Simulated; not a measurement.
# Polarity and tunnelling in Mg/AlN/TaN, part 4 of 7

Both polarities of the barrier in Mg/AlN/TaN, relaxed and compared. The lower electrode is Mg hcp(0001), the upper one TaN rock salt(111); the barrier is AlN zinc blende(111) (whole bilayers). In the first transport cell, after relaxation, the nearest pair of electrode and barrier is Mg–N at 2.44 Å, at a slant, at the lower face and Ta–Al at 3.14 Å, at a slant, at the upper one. All share a net of side 3.151 Å, which strains the lower electrode by -1.2 %, the upper one by +0.8 % and the barrier by +1.3 %, against typed lattice constants near PBE's. The first steps treat the bulk electrodes alone.

PBE DFT, plane waves, PAW files (the session's first sound run).

So far. Step 4 (Relaxing the interfaces, box 39.4 Å, polarity N face on …): The largest force component on a free atom ends at 0.031 eV/Å. At one or more of this run's solves the program warned of density in the dipole ramp over its bound, where dipole, forces and levels can be off.

### Step 5. Transmission over a wide range of energy, polarity N face on the lower electrode, gap between the electrodes 12.57 Å

This step: PBE DFT, plane waves, PAW files; ballistic transmission by layer matching between semi-infinite leads.

System of this step: Mg/AlN/TaN. The cell holds 30 atoms: 11 Mg, 9 N, 4 Al and 6 Ta. Cell: a = 3.151 Å, b = 3.151 Å, c = 64.998 Å, α = 90.0°, β = 90.0°, γ = 120.0°. Regions: left electrode, 11 atoms (11 Mg); barrier, 8 atoms (4 N and 4 Al); right electrode, 11 atoms (6 Ta and 5 N). Vacuum lies along c.

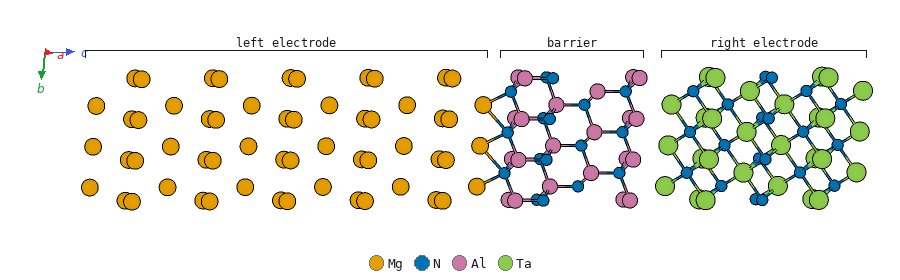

The cell of this step (magnesium orange, nitrogen blue, aluminium pink, tantalum green). Bonds to atoms that aren't drawn are left out. 1×3×1 cells are drawn. Some periodic images of atoms are drawn too.

The relaxed core is set between ideal electrode layers (this cell holds 8 atomic planes between the electrodes; where that differs from the relaxed slab, whole periods were copied in or cut out without a new relaxation), which the solver continues as semi-infinite leads. A wide energy window on a coarse mesh (12×12) shows where the Fermi level lies against the barrier's bands; the projected density of states shows how far the metals' states reach in.

input.yaml

```yaml
crystal:
  lattice:
    - [3.151, 0.0, 0.0]
    - [-1.5755, 2.7288460473, 0.0]
    - [0.0, 0.0, 64.9978670938]
  atoms:
    - { symbol: Mg, position: [0.33333333, 0.66666667, 0.1076958416] }
    - { symbol: Mg, position: [0.0, 0.0, 0.1476210598] }
    - { symbol: Mg, position: [0.33333333, 0.66666667, 0.1875462781] }
    - { symbol: Mg, position: [0.0, 0.0, 0.2274714963] }
    - { symbol: Mg, position: [0.33333333, 0.66666667, 0.2673967145] }
    - { symbol: Mg, position: [0.0, 0.0, 0.3073219327] }
    - { symbol: Mg, position: [0.33333333, 0.66666667, 0.347247151] }
    - { symbol: Mg, position: [0.0, 0.0, 0.3871723692] }
    - { symbol: Mg, position: [0.33333333, 0.66666667, 0.4270975874] }
    - { symbol: Mg, position: [0.0, 0.0, 0.4670228056] }
    - { symbol: Mg, position: [0.33333333, 0.66666667, 0.5054233221] }
    - { symbol: "N", position: [0.66666667, 0.33333333, 0.5304779575] }
    - { symbol: Al, position: [0.0, 0.0, 0.5414749732] }
    - { symbol: "N", position: [0.0, 0.0, 0.570431913] }
    - { symbol: Al, position: [0.33333333, 0.66666667, 0.5804888366] }
    - { symbol: "N", position: [0.33333333, 0.66666667, 0.6094606698] }
    - { symbol: Al, position: [0.66666667, 0.33333333, 0.6195263589] }
    - { symbol: "N", position: [0.66666667, 0.33333333, 0.6485187007] }
    - { symbol: Al, position: [0.0, 0.0, 0.659428795] }
    - { symbol: Ta, position: [0.33333333, 0.66666667, 0.6988558513] }
    - { symbol: "N", position: [0.66666667, 0.33333333, 0.7178894467] }
    - { symbol: Ta, position: [0.0, 0.0, 0.7372688591] }
    - { symbol: "N", position: [0.33333333, 0.66666667, 0.7566482715] }
    - { symbol: Ta, position: [0.66666667, 0.33333333, 0.7760276839] }
    - { symbol: "N", position: [0.0, 0.0, 0.7954070963] }
    - { symbol: Ta, position: [0.33333333, 0.66666667, 0.8147865087] }
    - { symbol: "N", position: [0.66666667, 0.33333333, 0.8341659212] }
    - { symbol: Ta, position: [0.0, 0.0, 0.8535453336] }
    - { symbol: "N", position: [0.33333333, 0.66666667, 0.872924746] }
    - { symbol: Ta, position: [0.66666667, 0.33333333, 0.8923041584] }
kpoints:
  mp_grid: { grid: [12, 12, 1] }
scf:
  occupations: { method: fermi_dirac, width: 0.1 }
  max_iter: 150
hamiltonian:
  xc: pbe
output:
  transmission:
    kmesh: [12, 12]
    e_range: [-2.5, 2.5]
    de: 0.1
    leads: [[4, 6], [24, 26]]
  dos: { projected: true, e_range: [-6, 5], de: 0.05 }
  write_potential: true
  write_density: true
  volumetric_format: npy
  elf: true
```

The run is started by

```sh
dft run input.yaml --threads 4 --pin off --max-ram 10240MiB --backend cpu --events-out ev --progress --plain --runs-dir out
```

Numbers of over 12 decimals in the logs are rounded to 6 here.

The program printed:

```text
[...]
Crystal: 30 atoms, lattice volume = 558.890 Å³
Basis set: ecut = 420 eV, 10789 PW (Γ)
Bands: 153, of which v1, the nominal top of the filled ones, is band 123 counted from 1 (122 counted from 0)
Symmetry: 6 space group operations
[...]
k-points: 19 of 144 (time reversal used)
[...]
SCF iter   1: F=—  HF=-86379.714990 eV  |F-HF|=—  |Δ(HF+E_count)|=         —  Δρ=1.84e-2  dr2=1.02e3  ethr=1.77e-3  ⟨swp⟩=11.0  Hψ=15431  notcnv=0  defer=23
[...]
SCF iter  11: F=-86377.511769 eV  HF=-86377.511769 eV  |F-HF|=6.85e-8  |Δ(HF+E_count)|=   3.29e-8  Δρ=1.80e-6  dr2=8.10e-8  ethr=4.08e-11  ⟨swp⟩=17.5  Hψ=11467  notcnv=0
SCF 1 converged in 11 iterations: F = -86377.511769 eV  dr2 = 8.10e-8
[...]
transmission: 116 of 1159 steps passed
transmission: 232 of 1159 steps passed
[...]
transmission: 1159 of 1159 steps passed
WARN: The output density's exchange-correlation potential varies sharply where the density is thin. Do not read a vacuum level from v_tot or v_xc, or from such a field of the output density. On a cell that repeats whose density bears no net charge and no dipole along the vacuum's axis use v_es (v_loc + v_h of the components); under efield.dipole_correction with no amplitude use v_es + v_field, which holds any externa [...]
SCF converged after 11 iterations
Free energy (F): -86377.511769 eV
[...]
Internal energy: -86377.126990 eV  (E = F + TS)
E sigma→0 (E₀):  -86377.319380 eV
Entropy (-TS):   -0.384779 eV (-12.826 meV/atom)
Fermi energy:    7.960467 eV
[...]
--- Band table (eV; the first three rows and the last of 19) ---
  k-point 0: bands = [... 119 lower, 6.5214, 6.6444, 6.6444, 6.7303, 7.1196, 7.2613, 7.5656, 7.5656, ... 26 higher]
  k-point 1: bands = [... 119 lower, 6.3853, 6.7466, 6.8364, 6.9708, 7.2208, 7.3976, 7.4832, 7.7312, ... 26 higher]
  k-point 2: bands = [... 119 lower, 6.7660, 6.8019, 7.1644, 7.3556, 7.4346, 7.7757, 7.7823, 8.1169, ... 26 higher]
  k-point 18: bands = [... 119 lower, 7.7848, 7.9236, 8.0154, 8.0290, 8.1228, 8.1440, 8.1823, 8.2099, ... 26 higher]
--- Transmission ---
  basis      : 73 plane waves across, 61 finite elements along
  points     : 19, standing for a mesh of 12 x 12
  energies   : 51 from -2.500000 to 2.500000 eV about the Fermi level, 0.100000 eV apart; the leads are filled to 0.000000 eV, and channels, transmission and decay are at 0.000000 eV
  crystal 0  : Mg2, at the sites [4, 6], period 5.1901 Å, over 25.95 Å; its Hamiltonian steps by up to 24.0 meV
    offset         : up to 0.0000 Å between an atom of the period and one for which it stands
    channels       : 7.569444e-1 a spin
    conductance    : none, the energies end too early or step too widely for 300 K: set another output.transmission.e_range or a lower de, or, where they end at an eighth of basis.ecutwfc, a higher one
    slowest decay  : 0.0096 /Å at (0.4167, 0.1667)
  crystal 1  : Ta1N1, at the sites [24, 26], period 2.5192 Å, over 12.60 Å; its Hamiltonian steps by up to 80.7 meV: too much for a lead, lay more layers or, if its atoms are ordered, name the step of that order
[...]
channels       : 1.833333e0 a spin
[...]
slowest decay  : 0.0132 /Å at (0.3333, 0.3333)
  junction   : crystal 0 to crystal 1, 19.38 to 50.32 Å
    transmission   : 1.232132e-2 a spin
[...]
```

Run time: 2.6 min. Hardware: 4 threads of Arm Neoverse V1, shared host; peak memory 2.9 GiB.

This run has no spin polarisation although its electron count is odd.

This step gave:

```
free energy                                         : -86377.5118 eV
Fermi energy                                        : 7.960 eV
level to which the leads are filled                 : 0 eV from the Fermi level
transmission at the Fermi level (a spin, zone mean) : 0.01232
channels of the lower lead                          : 0.7569
channels of the upper lead                          : 1.833
potential step in the lower lead                    : 24 meV
potential step in the upper lead                    : 80.7 meV
```

One spin. Transmission, zone mean against energy, zero at the Fermi level:

```csv
energy (eV),"transmission, zone mean"
-2.50,0.00326
-2.30,0.0139
-2.20,0.00648
-2.00,0.0318
-1.90,0.0191
-1.60,0.00264
-1.30,6.6e-4
-1.00,8.5e-4
-0.70,8.0e-4
-0.40,7.2e-4
-0.10,0.00144
0.00,0.0123
0.10,0.00220
0.40,0.00119
0.70,0.00191
1.00,0.00379
1.20,0.0151
1.30,0.0122
1.60,0.0256
1.90,0.0303
2.20,0.0477
2.50,0.0553
```

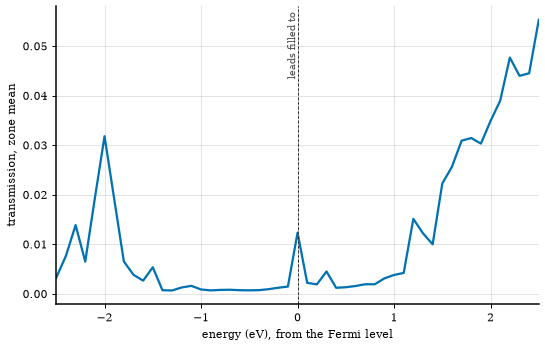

Transmission, zone mean, plotted against energy.

One spin. Open channels, zone mean against energy, zero at the Fermi level:

```csv
energy (eV),lower lead,upper lead
-2.50,0.840,0.812
-2.20,0.840,0.938
-1.90,0.965,1.20
-1.60,1,1.29
-1.30,0.965,1.42
-1.00,1.01,1.54
-0.70,0.757,1.67
-0.40,0.882,1.75
-0.10,1.01,1.96
0.00,0.757,1.83
0.10,0.840,1.96
0.40,0.979,1.76
0.70,1.17,2.10
1.00,1.35,2.35
1.30,1.23,2.51
1.60,1.23,3.06
1.90,1.30,3.56
2.20,1.30,3.40
2.50,1.55,2.79
```

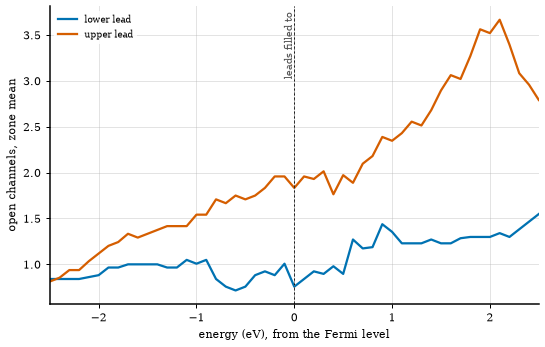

Open channels, zone mean against energy.

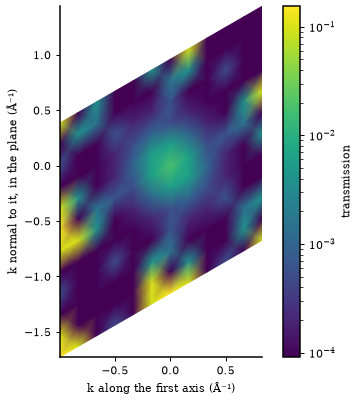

Transmission over k1 and k2. At 0.0000 eV from the Fermi level; zeros and values more than six decades under the largest are shown at that floor.

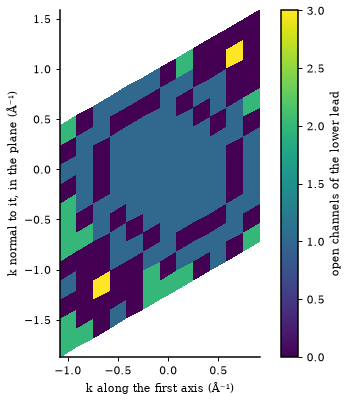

Open channels of the lower lead over k1 and k2. At 0.0000 eV from the Fermi level.

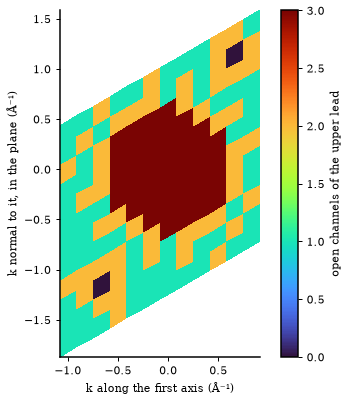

Open channels of the upper lead over k1 and k2. At 0.0000 eV from the Fermi level.

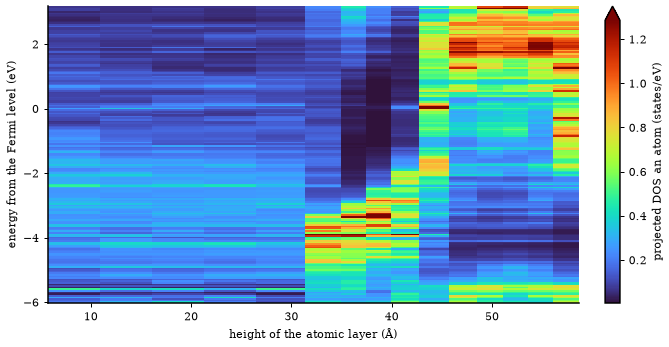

Projected DOS an atom over height of the atomic layer and energy from the Fermi level. Layers: Mg Mg Mg Mg Mg Mg Mg Mg Mg Mg Mg N Al N Al N Al N Al Ta N Ta N Ta N Ta N Ta N Ta; projections on atoms miss part of the total, and the computed bands can run out at the top of the range; a column is the mean of 2 neighbouring layers, the last of those left over.

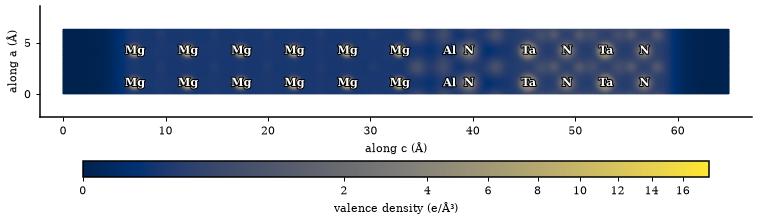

Valence density in the ca plane at fractional y = 0.667, with atoms of Mg and Al and N and Ta within 0.2 Å of it. It is the smooth field of the valence electrons, not physical close to the nuclei. The colour scale is stretched toward low values.

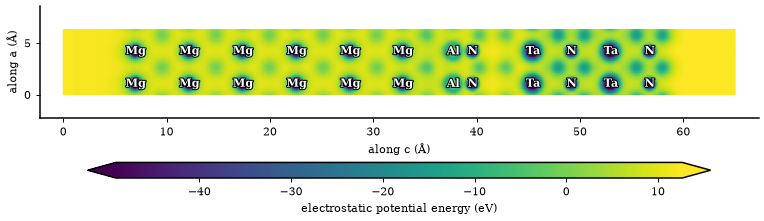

Electrostatic potential energy in the ca plane at fractional y = 0.667, with atoms of Mg and Al and N and Ta within 0.2 Å of it. With pseudopotentials it is smooth inside the atoms' cores, unlike the true potential.

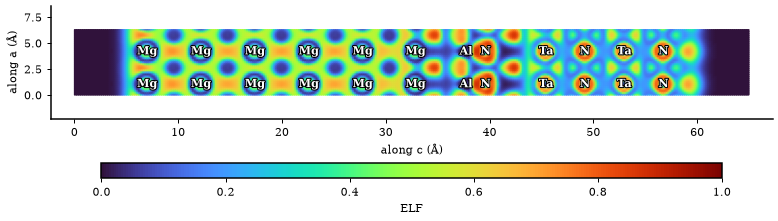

ELF in the ca plane at fractional y = 0.667, with atoms of Mg and Al and N and Ta within 0.2 Å of it. It is the smooth field of the valence electrons, not physical close to the nuclei.

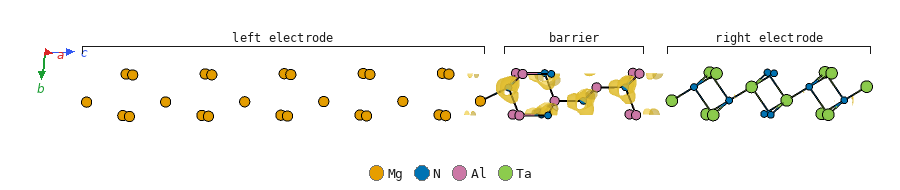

Surface of ELF = 0.81. Bonds to atoms that aren't drawn are left out.

At the Fermi level the transmission is 0.012, as a zone mean for one spin on this coarse mesh. At the Fermi level the layers of this cell's barrier hold from 0.017 to 0.44 states an eV and atom. In the worse lead the potential repeats within 81 meV, which the program flags as too much for a lead, so G carries that doubt.

### Step 6. Conductance on a fine mesh, polarity N face on the lower electrode, gap between the electrodes 12.57 Å

The conductance needs T(E) within ten thermal energies of the Fermi level, on steps under 1.5 kT, and a finer mesh (30×30), since the current can rest on few wavevectors.

Changes to input.yaml since step 5:

```diff
@@ -45,10 +45,5 @@
   transmission:
-    kmesh: [12, 12]
-    e_range: [-2.5, 2.5]
-    de: 0.1
+    kmesh: [30, 30]
+    e_range: [-0.26, 0.27]
+    de: 0.0375
     leads: [[4, 6], [24, 26]]
-  dos: { projected: true, e_range: [-6, 5], de: 0.05 }
-  write_potential: true
-  write_density: true
-  volumetric_format: npy
-  elf: true
```

The program printed:

```text
[...]
Crystal: 30 atoms, lattice volume = 558.890 Å³
Basis set: ecut = 420 eV, 10789 PW (Γ)
Bands: 153, of which v1, the nominal top of the filled ones, is band 123 counted from 1 (122 counted from 0)
Symmetry: 6 space group operations
[...]
k-points: 19 of 144 (time reversal used)
[...]
SCF iter   1: F=—  HF=-86379.714990 eV  |F-HF|=—  |Δ(HF+E_count)|=         —  Δρ=1.84e-2  dr2=1.02e3  ethr=1.77e-3  ⟨swp⟩=11.0  Hψ=15431  notcnv=0  defer=23
[...]
SCF iter  11: F=-86377.511769 eV  HF=-86377.511769 eV  |F-HF|=6.85e-8  |Δ(HF+E_count)|=   3.29e-8  Δρ=1.80e-6  dr2=8.10e-8  ethr=4.08e-11  ⟨swp⟩=17.5  Hψ=11467  notcnv=0
SCF 1 converged in 11 iterations: F = -86377.511769 eV  dr2 = 8.10e-8
[...]
transmission: 497 of 4914 steps passed
transmission: 983 of 4914 steps passed
[...]
transmission: 4914 of 4914 steps passed
SCF converged after 11 iterations
Free energy (F): -86377.511769 eV
[...]
Internal energy: -86377.126990 eV  (E = F + TS)
E sigma→0 (E₀):  -86377.319380 eV
Entropy (-TS):   -0.384779 eV (-12.826 meV/atom)
Fermi energy:    7.960467 eV
[...]
--- Band table (eV; the first three rows and the last of 19) ---
  k-point 0: bands = [... 119 lower, 6.5214, 6.6444, 6.6444, 6.7303, 7.1196, 7.2613, 7.5656, 7.5656, ... 26 higher]
  k-point 1: bands = [... 119 lower, 6.3853, 6.7466, 6.8364, 6.9708, 7.2208, 7.3976, 7.4832, 7.7312, ... 26 higher]
  k-point 2: bands = [... 119 lower, 6.7660, 6.8019, 7.1644, 7.3556, 7.4346, 7.7757, 7.7823, 8.1169, ... 26 higher]
  k-point 18: bands = [... 119 lower, 7.7848, 7.9236, 8.0154, 8.0290, 8.1228, 8.1440, 8.1823, 8.2099, ... 26 higher]
--- Transmission ---
  basis      : 73 plane waves across, 54 finite elements along
  points     : 91, standing for a mesh of 30 x 30
  filling    : by the input's occupations and mesh, since the crystals that have channels conduct as metals do. If one of these is a semiconductor, that mesh has misplaced its level
[...]
filled         : 31.3 meV under the level at which it is neutral
    channels       : 8.544444e-1 a spin
    conductance    : 7.8159e14 S/m² at 300 K; may be off by some 0.0 % by where its bands' edges are placed, 6.5 % from the k-mesh, 2.0 % from the distance to neutral
    slowest decay  : 0.0161 /Å at (0.2333, 0.0667)
[...]
filled         : 47.4 meV under the level at which it is neutral
    channels       : 1.833333e0 a spin
[...]
slowest decay  : 0.0134 /Å at (0.3333, 0.3333)
  junction   : crystal 0 to crystal 1, 19.38 to 50.32 Å
    transmission   : 2.855028e-2 a spin
    conductance    : 1.2608e13 S/m² at 300 K (1.1211e13 on every other point, 1.2710e13 on every other energy)
    error estimate : 0.8 % from the energy spacing and 1.7 % from band edges of the leads and from resonances (wavevectors taken as independent; lower de), 14.9 % from the k-mesh, 105.3 % from the steps of its leads' Hamiltonians or their offsets (lay more layers), 17.6 % from the distance to neutral
    resistance     : 7.8377e-2 Ω µm² beyond half of each lead's own
```

Wall time 3.6 min (4 threads); peak memory 2.5 GiB.

This step gave:

* transmission at the Fermi level (a spin, zone mean): 0.02855
* channels of the lower lead: 0.8544
* ballistic conductance of the lower lead: 7.82e14 S/m²
* ballistic conductance of the upper lead: 1.66e15 S/m²
* junction conductance: 1.26e13 S/m²
* error estimates by source, in the log's order: 0.8, 1.7, 14.9, 105.3, 17.6 %
* resistance-area product beyond the leads: 0.07838 Ω um²

One spin. Table of transmission, zone mean by energy, zero at the Fermi level:

```csv
energy (eV),"transmission, zone mean"
-0.260,8.1e-4
-0.223,8.6e-4
-0.185,9.7e-4
-0.147,0.00105
-0.110,0.00127
-0.072,0.00161
-0.035,0.00299
0.003,0.0286
0.040,0.0114
0.077,0.00392
0.115,0.00248
0.152,0.00197
0.190,0.00187
0.228,0.00146
0.265,0.00151
```

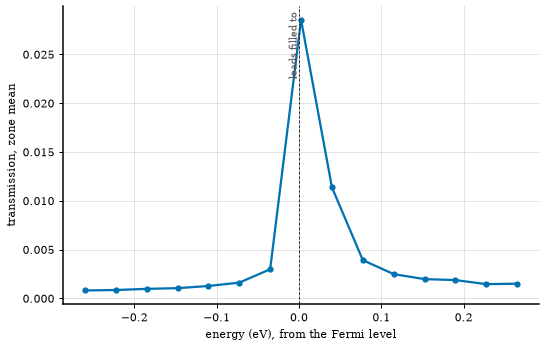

Transmission, zone mean, plotted against energy.

One spin. Open channels, zone mean against energy, zero at the Fermi level:

```csv
energy (eV),lower lead,upper lead
-0.260,0.801,1.85
-0.223,0.874,1.86
-0.185,0.861,1.87
-0.147,0.888,1.85
-0.110,0.821,1.82
-0.072,0.821,1.81
-0.035,0.861,1.83
0.003,0.854,1.83
0.040,0.908,1.88
0.077,0.921,1.83
0.115,0.908,1.78
0.152,0.868,1.79
0.190,0.921,1.88
0.228,0.968,1.87
0.265,1.00,1.94
```

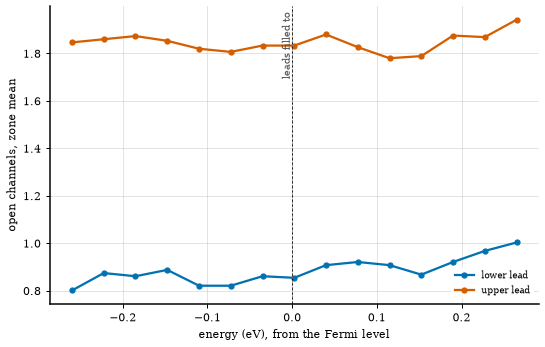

Open channels, zone mean against energy.

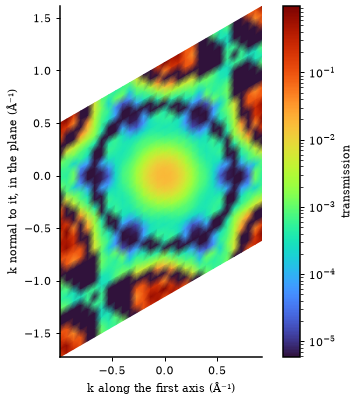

Transmission over k1 and k2. At 0.0025 eV from the Fermi level; zeros and values more than six decades under the largest are shown at that floor.

G = 1.3e13 S/m² (1/G = 0.0793 Ω µm²). The largest error estimate is 105 %, from the leads' potential steps. In the worse lead the potential repeats within 81 meV, which the program flags as too much for a lead, so G carries that doubt. By hand, Landauer's formula with T at one energy: G = (e²/h) ΣT / A = 3.874e-5 S × 0.0571 / 8.599 Å² = 2.6e13 S/m², with T summed over both spins. The printed value averages T over the Fermi window and is 0.49 times this.

[end of part 4 of 7]

[Logs are printed without paths, hosts, clocks, repeated set-up lines and the standing remarks that a program may print on its own settings, such as how far it seeks lower states.]

[Hosts, paths, dates, database ids (printed as entryN), source tags and the programs' standing remarks are cut or masked in the printed files.]
